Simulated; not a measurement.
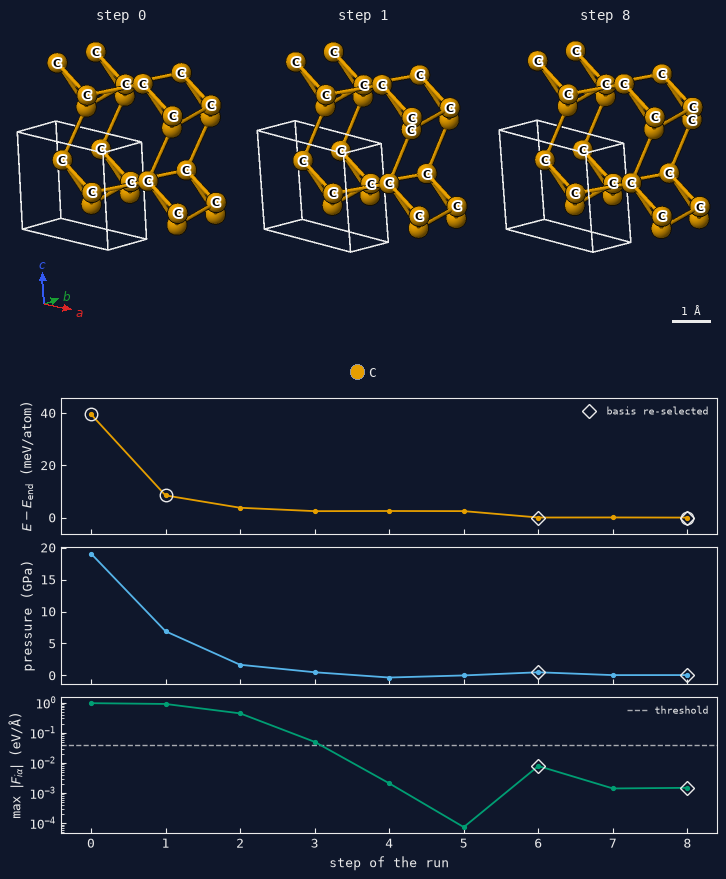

Frames of a relaxation of solid C (a generated structure, set up in R32) (coarse preliminary run), marked on the history of the run. The picture is a ball-and-stick view of the cell of the calculation, repeated 2 × 2 × 2 with one cell outlined, seen slightly off an axis.

Theory: DFT PBE, scalar-relativistic, plane waves, PAW.

The input:
```yaml
crystal:
  lattice:
    - [1.99835461, 1.15375057, 1.31522704]
    - [-1.99835461, 1.15375057, 1.31522704]
    - [0.0, -2.30750115, 1.31522704]
  atoms:
    - { symbol: C, position: [0.71567093, 0.28432907, 0.5] }
    - { symbol: C, position: [0.5, 0.71567093, 0.28432907] }
    - { symbol: C, position: [0.28432907, 0.5, 0.71567093] }
basis:
  ecutwfc: 420
kpoints:
  mp_grid: { grid: [6, 6, 6] }
hamiltonian:
  xc: pbe
scf:
  occupations: { method: gaussian, width: 0.1 }
  lower_state_search: "off"
output:
  forces: true
  stress: true
  eigenvalues: true
relax:
  adjacent_minimum: "off"
  f_tol: 0.04
  max_steps: 70
  cell: { stress_tol: 0.4 }
```

Command:
```bash
dft run input.yaml --threads 1 --pin off --max-ram 2560MiB --backend cpu --events-out ev --progress --plain --runs-dir out
```

What happens along the run?

The atoms keep their places relative to the cell (all moves are under 0.005 Å). Cell: a = b = c 2.656 → 2.715 Å (+2.2 %), α 97.6° → 99.1°, β 97.6° → 99.1°, γ 97.6° → 99.1°. Volume +5.3 %. Near-neighbour distances that change, for instance: C1–C2 1.493 → 1.540 Å. Bond angles that change, for instance: C2–C1–C3 125.7° → 123.5°. The space group stays R32 (No. 155). After 6 accepted moves (8 points after the start) the energy has fallen by 39.5 meV per atom. Largest force component: 0.97 eV/Å at the start, 0.0015 eV/Å at the end. Pressure: 19.07 GPa at the start and 0.06 GPa at the end. The SCF was repeated twice at an unchanged geometry on a basis and grid sized afresh for the cell, which shifted the energy by 2.4 meV per atom at most. The run took 7.3 s on 1 thread of Arm Neoverse V1, with other jobs on the host, peak memory 0.26 GiB. Energy changes below include the shifts from bases selected anew. From step 0 to 1: volume +3.8 %, energy −31.0 meV per atom. From step 1 to 8: volume +1.4 %, energy −8.5 meV per atom.

Limits of the set-up: the k-point mesh may be coarse for a cell with partly filled bands.
